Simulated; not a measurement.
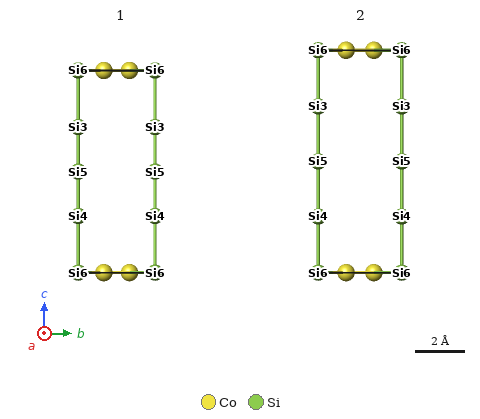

Two geometries of a crystal of CoSi₂ (a generated structure, set up in P6/mmm) (coarse preliminary run), drawn at one scale. One is the start of a relaxation, the other its converged end. The picture is a ball-and-stick view of the cell of the calculation, seen along the a axis.

Level of theory: DFT PBE, scalar-relativistic, plane waves, PAW. (plane-wave cutoff 420 eV; k-point mesh 6 × 6 × 2; occupations gaussian; smearing width 0.1 eV; collinear spin; cell and atoms relaxed; force threshold 0.04 eV/Å; at most 70 steps)

Which of the two is the end point?

Answer. Structure 2 is the relaxed one. After 5 accepted moves (7 points after the start) the energy has fallen by 763 meV per atom. Largest force component: 9.6 eV/Å at the start, 0.027 eV/Å at the end. Pressure: 41.58 GPa at the start and 0.23 GPa at the end. At 2 points the geometry stayed and the basis and grid were re-selected for the new cell (energy shift of 12.9 meV per atom at most each time). The largest moves relative to the cell, 0.26 Å, are those of Si atoms. Co stays in place. The volume changes by +29.9 %, with a = b 3.685 → 4.005 Å (+8.7 %), c 8.403 → 9.243 Å (+10.0 %). Some distances before and after: Si–Si 1.848 → 2.288 Å, Co–Si 2.128 → 2.312 Å, Co–Co 2.128 → 2.312 Å, Si–Si 2.353 → 2.333 Å. The space group stays P6/mmm (No. 191).

Limits of the set-up: the k-point mesh is coarse for a cell with partly filled bands.

The PBE cell relaxation behind this (6 atoms in its input) took 27 s of wall time on one thread of AMD EPYC 9R45 (Zen 5), with a peak memory of 0.49 GiB. Command: `dft run input.yaml --threads 1 --pin off --max-ram 2560MiB --backend cpu --events-out ev --progress --plain --runs-dir out`. The host was shared with other jobs. The program was a development build.
